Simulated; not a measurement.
Geometry relaxation, with input and output: Al$_{3}$O$_{2}$ (part 1 of 2)

- system: Al$_{3}$O$_{2}$ (5 atoms in the cell)
- method: DFT r2SCAN, scalar-relativistic, plane waves, PAW, no spin polarisation

The structure was built on a prototype by a generator; it need not be a known phase. It belongs to a series of runs on one base structure; here: anti-A-type sesquioxide type (P-3m1, No. 164).

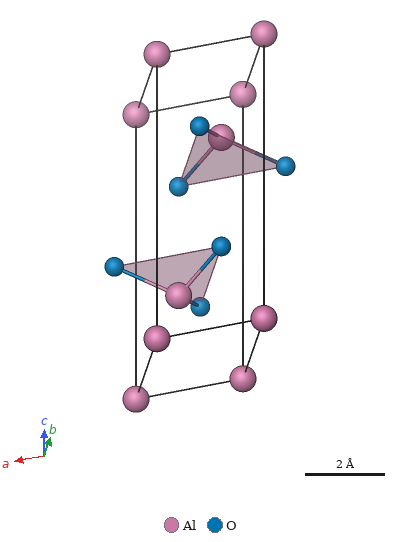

The structure as given in the input (polyhedral view of the cell of the calculation, seen at an oblique angle; polyhedra are completed across the faces of the cell).

**Summary**

| quantity | value |
| --- | --- |
| outcome | converged |
| space group (tolerance 0.01 Å) | P-3m1 (164) |
| electrons treated | 21 |
| free energy | −2762.8082 eV |
| Fermi energy | 7.960 eV |
| gap on the k-point mesh | none (metallic) |
| pressure | 0.02 GPa |
| final volume | 63.97 Å³ |
| largest force (length of the vector) at the end | 0.002 eV/Å |
| final cell | a = 2.906 Å, b = 2.906 Å, c = 8.748 Å, α = 90.00°, β = 90.00°, γ = 120.00° |
| hardware | 1 thread of Arm Neoverse V2, 128 GiB of memory available, shared host |
| wall time | 75 s |
| peak memory | 0.56 GiB |

The cell holds an odd number of electrons but the run has no spin polarisation.

**Input file**
```yaml
crystal:
  lattice:
    - [2.9041700164, 0.0, 0.0]
    - [-1.4520850082, 2.5150850111, 0.0]
    - [0.0, 0.0, 8.6741575661]
  atoms:
    - { symbol: Al, position: [0.0, 0.0, 0.0] }
    - { symbol: Al, position: [0.3333333333, 0.6666666667, 0.7306754223] }
    - { symbol: Al, position: [0.6666666667, 0.3333333333, 0.2693245777] }
    - { symbol: O, position: [0.3333333333, 0.6666666667, 0.3475631008] }
    - { symbol: O, position: [0.6666666667, 0.3333333333, 0.6524368992] }
basis:
  ecutwfc: 500
kpoints:
  mp_grid: { grid: [12, 12, 6] }
hamiltonian:
  xc: r2scan
scf:
  occupations: { method: gaussian, width: 0.1 }
output:
  forces: true
  stress: true
  eigenvalues: true
relax:
  adjacent_minimum: "off"
  f_tol: 0.01
  max_steps: 80
  cell: { stress_tol: 0.05 }
```

Launch command:
```bash
dft run input.yaml --threads 1 --pin off --max-ram 2560MiB --backend cpu --events-out ev --progress --plain --runs-dir out
```

**The program's output**
```
Engine: dft, aarch64-unknown-linux-gnu
Pseudopotentials: kind: paw
Pseudopotential: Al, paw, valence charge 3, recommended cutoff 500 eV (meta_gga), Al.paw
Pseudopotential: O, paw, valence charge 6, recommended cutoff 500 eV (meta_gga), O.paw
Functional definition: r2SCAN
  parameter k0 = 0.174
  parameter k1 = 0.065
  parameter a1 = 4.9479
  exchange = r2scan_x(k0 = k0, k1 = k1, a1 = a1)
  correlation = r2scan_c
Crystal: 5 atoms, lattice volume = 63.358 Å³
Basis set: ecut = 500 eV, 1567 PW (Γ), exchange–correlation on 96×96×256 points (64 copies of the dense FFT grid, shifted against one another)
Bands: 16, of which v1, the nominal top of the filled ones, is band 11 counted from 1 (10 counted from 0)
Symmetry: 12 space group operations
Space group: P-3m1 (ITA 164), of the structure as read, at distance tolerance 4.0e-5 Å
k-points: 100 of 864
Non-local potential: Al, projectors of the file, l = 0: 2, l = 1: 2, l = 2: 1
Non-local potential: O, projectors of the file, l = 0: 2, l = 1: 2, l = 2: 1
PAW form: soft (Blöchl's): semilocal exchange-correlation on the pseudo side does not see the compensation charge
PAW frozen core: Al, regenerated for the run's functional (the file was generated under x = pbe(κ = 0.804, μ = 0.2195149727645171), c = pbe(β = 0.06672455060314922))
PAW frozen core: O, regenerated for the run's functional (the file was generated under x = pbe(κ = 0.804, μ = 0.2195149727645171), c = pbe(β = 0.06672455060314922))
PAW one-centre angular grid: Al, 302 points (default); XC on 160 Gauss nodes
PAW one-centre angular grid: O, 302 points (default); XC on 160 Gauss nodes
Initial density: superposition of atomic densities (neutral atoms: chi_scale 0, normalization atom), corrected by the library's trained network
Initial wavefunctions: pseudopotential atomic-orbital guess
Functional: x = r2scan, c = r2scan; τ floored in thin density (d = 2e-4 eV/Å³)
SCF iter   1: F=—  HF=-2762.647248 eV  |F-HF|=—  |Δ(HF+E_count)|=         —  Δρ=6.35e-3  dr2=2.06e-2  dr2_τ=2.10e-1  ethr=1.77e-3  ⟨swp⟩=6.4  Hψ=10324  notcnv=0
preconditioner: auto → none  [metal: Δε(μ)=0.027 eV  Ē_g=11.016 eV  σ=0.100 eV  W_gap=0.15  n_scr=6 (ndim 8)  ℏωp=19.2 eV  f_vac=0.005  D(μ)=1.09/eV (n_scr^D=4)  sad-step TF]
SCF iter   2: F=—  HF=-2762.808618 eV  |F-HF|=—  |Δ(HF+E_count)|=   1.61e-1  Δρ=4.78e-3  dr2=1.37e-2  dr2_τ=2.66e-4  ethr=9.83e-5  ⟨swp⟩=2.0  Hψ=3892  notcnv=0  defer=108
SCF iter   3: F=—  HF=-2762.810627 eV  |F-HF|=—  |Δ(HF+E_count)|=   2.01e-3  Δρ=3.91e-3  dr2=1.67e-2  dr2_τ=7.65e-4  ethr=6.50e-5  ⟨swp⟩=2.2  Hψ=2890  notcnv=0  defer=108
SCF iter   4: F=—  HF=-2762.807089 eV  |F-HF|=—  |Δ(HF+E_count)|=   3.54e-3  Δρ=1.08e-3  dr2=7.52e-4  dr2_τ=3.19e-5  ethr=6.50e-5  ⟨swp⟩=1.6  Hψ=2370  notcnv=0  defer=108
SCF iter   5: F=—  HF=-2762.807126 eV  |F-HF|=—  |Δ(HF+E_count)|=   3.74e-5  Δρ=2.51e-4  dr2=7.78e-5  dr2_τ=2.39e-6  ethr=3.58e-6  ⟨swp⟩=2.2  Hψ=2591  notcnv=0  defer=108
SCF iter   6: F=—  HF=-2762.807121 eV  |F-HF|=—  |Δ(HF+E_count)|=   5.34e-6  Δρ=8.74e-5  dr2=3.28e-6  dr2_τ=4.05e-7  ethr=3.71e-7  ⟨swp⟩=2.2  Hψ=1775  notcnv=0  defer=108
SCF iter   7: F=—  HF=-2762.807122 eV  |F-HF|=—  |Δ(HF+E_count)|=   1.69e-6  Δρ=3.94e-5  dr2=1.29e-6  dr2_τ=5.63e-8  ethr=1.56e-8  ⟨swp⟩=2.0  Hψ=2434  notcnv=0  defer=108
SCF iter   8: F=-2762.807122 eV  HF=-2762.807122 eV  |F-HF|=5.34e-9  |Δ(HF+E_count)|=   1.19e-7  Δρ=5.04e-6  dr2=2.54e-8  dr2_τ=4.55e-10  ethr=4.76e-10  ⟨swp⟩=8.0  Hψ=8472  notcnv=0
SCF 1 converged in 8 iterations: F = -2762.807122 eV  dr2 = 2.54e-8
  greatest PAW one-centre occupation: 0.871 electrons in one spin orbital (limit 2), on the O atom at site 4 (counted from 0), in its partial waves of l = 0
relax step   1: F+E_penalty+E_count = -2762.80712223 eV  Δ(F+E_penalty+E_count) = +0.000e0 eV  max|allowed force component| = 2.843e-2 eV/Å  Δτ_max = 0.0000 Å  P = +0.299 GPa  Ω = 63.358 Å³  (8 SCF iters, dr2 threshold 1.00e-7 eV, accepted)
Crystal: 5 atoms, lattice volume = 64.094 Å³
Basis set: ecut = 500 eV, 1627 PW (Γ), exchange–correlation on 96×96×256 points (64 copies of the dense FFT grid, shifted against one another)
Initial density: handed on by an earlier stage of this run
Initial wavefunctions: those handed on with the density
iter 1 solved again at ethr=2.22e-5 eV; its pass at ethr=3.10e-3 eV (dr2=4.66e-3 eV) is discarded
SCF iter   1: F=—  HF=-2762.755936 eV  |F-HF|=—  |Δ(HF+E_count)|=         —  Δρ=3.59e-3  dr2=4.76e-3  dr2_τ=1.63e-1  ethr=2.22e-5  ⟨swp⟩=1.0  Hψ=10334  notcnv=0
preconditioner: auto → LDOS  [metal: Δε(μ)=0.023 eV  Ē_g=10.924 eV  σ=0.100 eV  W_gap=0.13  n_scr=6 (ndim 8)  ℏωp=19.1 eV  f_vac=0.011  D(μ)=1.17/eV (n_scr^D=4)  β→1.0]
SCF iter   2: F=—  HF=-2762.806976 eV  |F-HF|=—  |Δ(HF+E_count)|=   5.10e-2  Δρ=8.22e-4  dr2=3.67e-4  dr2_τ=2.57e-5  ethr=2.22e-5  ⟨swp⟩=2.0  Hψ=3179  notcnv=0
preconditioner: auto → none  [metal: Δε(μ)=0.002 eV  Ē_g=10.929 eV  σ=0.100 eV  W_gap=0.01  n_scr=6 (ndim 8)  ℏωp=19.1 eV  f_vac=0.008  D(μ)=1.20/eV (n_scr^D=4)  β→0.5]
SCF iter   3: F=—  HF=-2762.807026 eV  |F-HF|=—  |Δ(HF+E_count)|=   4.97e-5  Δρ=5.02e-4  dr2=1.37e-4  dr2_τ=1.53e-5  ethr=1.75e-6  ⟨swp⟩=2.0  Hψ=2627  notcnv=0
SCF iter   4: F=—  HF=-2762.806993 eV  |F-HF|=—  |Δ(HF+E_count)|=   3.24e-5  Δρ=1.33e-4  dr2=1.41e-5  dr2_τ=1.21e-6  ethr=6.51e-7  ⟨swp⟩=2.0  Hψ=2467  notcnv=0
SCF iter   5: F=—  HF=-2762.806995 eV  |F-HF|=—  |Δ(HF+E_count)|=   1.62e-6  Δρ=8.32e-5  dr2=9.10e-6  dr2_τ=3.25e-7  ethr=6.70e-8  ⟨swp⟩=2.0  Hψ=2378  notcnv=0
SCF iter   6: F=—  HF=-2762.806994 eV  |F-HF|=—  |Δ(HF+E_count)|=   9.12e-7  Δρ=3.82e-5  dr2=1.52e-6  dr2_τ=2.85e-8  ethr=4.34e-8  ⟨swp⟩=1.2  Hψ=1618  notcnv=0
SCF iter   7: F=-2762.806994 eV  HF=-2762.806994 eV  |F-HF|=2.19e-8  |Δ(HF+E_count)|=   2.17e-8  Δρ=1.03e-5  dr2=7.17e-8  dr2_τ=2.45e-9  ethr=1.70e-9  ⟨swp⟩=5.9  Hψ=7537  notcnv=0
SCF 2 converged in 7 iterations: F = -2762.806994 eV  dr2 = 7.17e-8
  greatest PAW one-centre occupation: 0.870 electrons in one spin orbital (limit 2), on the O atom at site 4 (counted from 0), in its partial waves of l = 0
relax step   2: F+E_penalty+E_count = -2762.80699415 eV  Δ(F+E_penalty+E_count) = +1.281e-4 eV  max|allowed force component| = 5.973e-2 eV/Å  Δτ_max = 0.0429 Å  P = +0.262 GPa  Ω = 64.094 Å³  energy of the carried Pulay correction = -1.853e-4 eV  (7 SCF iters, dr2 threshold 3.56e-7 eV, accepted)
Crystal: 5 atoms, lattice volume = 63.887 Å³
Basis set: ecut = 500 eV, 1603 PW (Γ), exchange–correlation on 96×96×256 points (64 copies of the dense FFT grid, shifted against one another)
iter 1 solved again at ethr=3.39e-6 eV; its pass at ethr=3.10e-3 eV (dr2=7.13e-4 eV) is discarded
SCF iter   1: F=—  HF=-2762.808843 eV  |F-HF|=—  |Δ(HF+E_count)|=         —  Δρ=1.36e-3  dr2=6.67e-4  dr2_τ=2.53e-2  ethr=3.39e-6  ⟨swp⟩=2.2  Hψ=10157  notcnv=0
preconditioner: auto → none  [metal: Δε(μ)=0.024 eV  Ē_g=10.937 eV  σ=0.100 eV  W_gap=0.13  n_scr=6 (ndim 8)  ℏωp=19.2 eV  f_vac=0.005  D(μ)=1.15/eV (n_scr^D=4)]
SCF iter   2: F=—  HF=-2762.807972 eV  |F-HF|=—  |Δ(HF+E_count)|=   8.71e-4  Δρ=8.37e-4  dr2=2.64e-4  dr2_τ=1.86e-5  ethr=3.17e-6  ⟨swp⟩=2.0  Hψ=3146  notcnv=0
SCF iter   3: F=—  HF=-2762.808048 eV  |F-HF|=—  |Δ(HF+E_count)|=   7.60e-5  Δρ=3.81e-4  dr2=1.24e-4  dr2_τ=6.95e-6  ethr=1.26e-6  ⟨swp⟩=2.9  Hψ=2421  notcnv=0
SCF iter   4: F=—  HF=-2762.808049 eV  |F-HF|=—  |Δ(HF+E_count)|=   1.12e-6  Δρ=2.18e-4  dr2=2.98e-5  dr2_τ=4.09e-6  ethr=5.92e-7  ⟨swp⟩=2.6  Hψ=2471  notcnv=0
SCF iter   5: F=—  HF=-2762.808044 eV  |F-HF|=—  |Δ(HF+E_count)|=   5.59e-6  Δρ=4.99e-5  dr2=1.15e-6  dr2_τ=5.83e-8  ethr=1.42e-7  ⟨swp⟩=2.7  Hψ=2584  notcnv=0
SCF iter   6: F=-2762.808044 eV  HF=-2762.808044 eV  |F-HF|=9.68e-8  |Δ(HF+E_count)|=   1.82e-8  Δρ=1.50e-5  dr2=2.14e-7  dr2_τ=2.04e-8  ethr=2.38e-9  ⟨swp⟩=6.8  Hψ=8464  notcnv=0
SCF 3 converged in 6 iterations: F = -2762.808044 eV  dr2 = 2.14e-7
relax step   3: F+E_penalty+E_count = -2762.80804362 eV  Δ(F+E_penalty+E_count) = -1.049e-3 eV  max|allowed force component| = 1.098e-2 eV/Å  Δτ_max = 0.0169 Å  P = +0.150 GPa  Ω = 63.887 Å³  energy of the carried Pulay correction = -1.333e-4 eV  (6 SCF iters, dr2 threshold 5.00e-7 eV, accepted)
Crystal: 5 atoms, lattice volume = 63.940 Å³
iter 1 solved again at ethr=5.30e-8 eV; its pass at ethr=3.10e-3 eV (dr2=1.11e-5 eV) is discarded
SCF iter   1: F=—  HF=-2762.808070 eV  |F-HF|=—  |Δ(HF+E_count)|=         —  Δρ=6.91e-5  dr2=1.36e-5  dr2_τ=2.75e-5  ethr=5.30e-8  ⟨swp⟩=2.0  Hψ=9782  notcnv=0
preconditioner: auto → none  [metal: Δε(μ)=0.024 eV  Ē_g=10.936 eV  σ=0.100 eV  W_gap=0.13  n_scr=6 (ndim 8)  ℏωp=19.1 eV  f_vac=0.006  D(μ)=1.13/eV (n_scr^D=4)]
SCF iter   2: F=—  HF=-2762.808078 eV  |F-HF|=—  |Δ(HF+E_count)|=   8.75e-6  Δρ=7.41e-5  dr2=8.66e-6  dr2_τ=1.64e-7  ethr=5.30e-8  ⟨swp⟩=2.0  Hψ=2596  notcnv=0
SCF iter   3: F=—  HF=-2762.808077 eV  |F-HF|=—  |Δ(HF+E_count)|=   1.62e-6  Δρ=3.40e-5  dr2=5.14e-7  dr2_τ=7.81e-8  ethr=4.12e-8  ⟨swp⟩=2.8  Hψ=2224  notcnv=0
SCF iter   4: F=-2762.808077 eV  HF=-2762.808077 eV  |F-HF|=5.02e-8  |Δ(HF+E_count)|=   8.51e-8  Δρ=1.58e-5  dr2=7.61e-8  dr2_τ=8.65e-9  ethr=6.86e-10  ⟨swp⟩=5.5  Hψ=7097  notcnv=0
SCF 4 converged in 4 iterations: F = -2762.808077 eV  dr2 = 7.61e-8
relax step   4: F+E_penalty+E_count = -2762.80807681 eV  Δ(F+E_penalty+E_count) = -3.318e-5 eV  max|allowed force component| = 5.290e-3 eV/Å  Δτ_max = 0.0005 Å  P = +0.080 GPa  Ω = 63.940 Å³  energy of the carried Pulay correction = -1.467e-4 eV  (4 SCF iters, dr2 threshold 1.44e-7 eV, accepted)
Crystal: 5 atoms, lattice volume = 63.974 Å³
iter 1 solved again at ethr=2.44e-8 eV; its pass at ethr=3.10e-3 eV (dr2=5.12e-6 eV) is discarded
SCF iter   1: F=—  HF=-2762.808075 eV  |F-HF|=—  |Δ(HF+E_count)|=         —  Δρ=5.11e-5  dr2=5.42e-6  dr2_τ=8.31e-6  ethr=2.44e-8  ⟨swp⟩=2.6  Hψ=9857  notcnv=0
preconditioner: auto → none  [metal: Δε(μ)=0.024 eV  Ē_g=10.933 eV  σ=0.100 eV  W_gap=0.13  n_scr=6 (ndim 8)  ℏωp=19.1 eV  f_vac=0.006  D(μ)=1.13/eV (n_scr^D=4)]
SCF iter   2: F=—  HF=-2762.808078 eV  |F-HF|=—  |Δ(HF+E_count)|=   2.81e-6  Δρ=4.49e-5  dr2=3.00e-6  dr2_τ=4.40e-8  ethr=2.44e-8  ⟨swp⟩=2.1  Hψ=2497  notcnv=0
SCF iter   3: F=—  HF=-2762.808077 eV  |F-HF|=—  |Δ(HF+E_count)|=   4.84e-7  Δρ=2.53e-5  dr2=3.03e-7  dr2_τ=4.38e-8  ethr=1.43e-8  ⟨swp⟩=2.8  Hψ=2256  notcnv=0
SCF iter   4: F=—  HF=-2762.808077 eV  |F-HF|=—  |Δ(HF+E_count)|=   1.91e-8  Δρ=1.09e-5  dr2=3.77e-8  dr2_τ=4.94e-9  ethr=1.44e-9  ⟨swp⟩=2.4  Hψ=2094  notcnv=0
SCF iter   5: F=-2762.808077 eV  HF=-2762.808077 eV  |F-HF|=8.47e-10  |Δ(HF+E_count)|=   2.34e-8  Δρ=1.62e-6  dr2=8.75e-10  dr2_τ=1.00e-10  ethr=7.92e-11  ⟨swp⟩=4.3  Hψ=5158  notcnv=0
SCF 5 converged in 5 iterations: F = -2762.808077 eV  dr2 = 8.75e-10
```
